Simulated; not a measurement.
```
Mo W Se
1.0
     3.31863    0.00000    0.00000
     0.00000    7.92339    0.00000
     0.00000    0.00000    5.74902
Mo W Se
1 1 4
Direct
  0.50000 0.00000 0.50089
  0.00000 0.00000 0.99900
  0.00000 0.21125 0.66667
  0.50000 0.21109 0.16672
  0.00000 0.78875 0.66667
  0.50000 0.78891 0.16672
```

Space group Pmm2; a structure generated by program, which may or may not match a known phase; changed on purpose from its base cell (volume × 0.97, shape and atoms relaxed); computed without spin polarisation.

All numbers below come from DFT PBE, scalar-relativistic, plane waves, PAW.

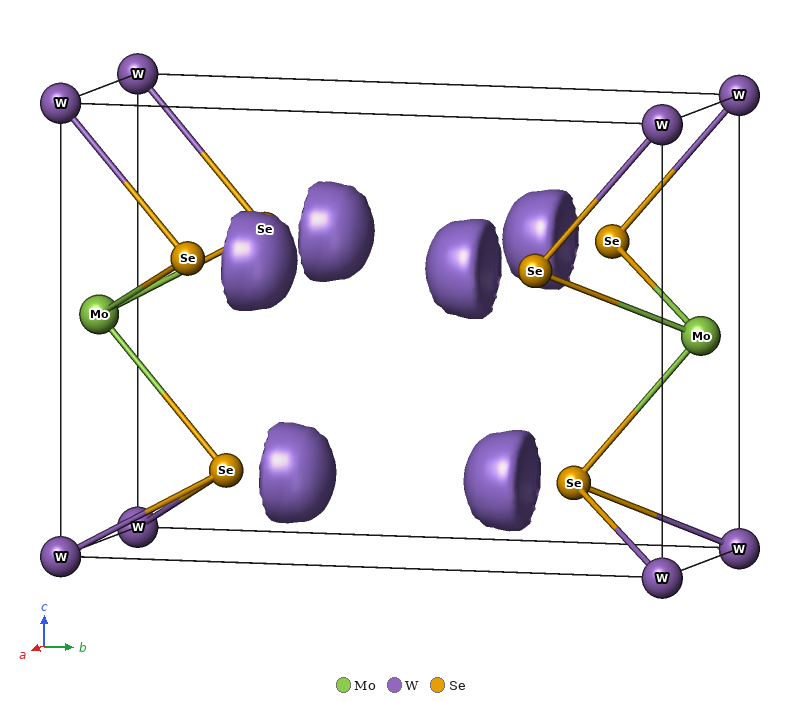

MoWSe$_{4}$. Isosurface of the ELF at 0.85 (purple), seen slightly off an axis. Core shells and regions of very low density are left out. Sticks mark near contacts.

Identify the bonds, lone pairs and shells in this picture.

Answer. The ELF exceeds this value in four lobes on Se, pointing away from the bonds (lone pairs), counted in one cell of 6 atoms. Any copies at cell faces, edges or corners count once.

Values along some short contacts:
W–Se (2.54 Å): the ELF is about 0.55 at the midpoint. Mo–Se (2.54 Å): the ELF is about 0.50 at the midpoint.

The PBE fixed-volume relaxation behind this (6 atoms in its input) took 42 s on 4 threads of Intel Xeon 6975P-C (Granite Rapids), with a peak memory of 0.79 GiB. Command: `dft run input.yaml --threads 4 --pin off --max-ram 8192MiB --backend cpu --events-out ev --progress --plain --runs-dir out`. The host was shared, and the program was a development build.
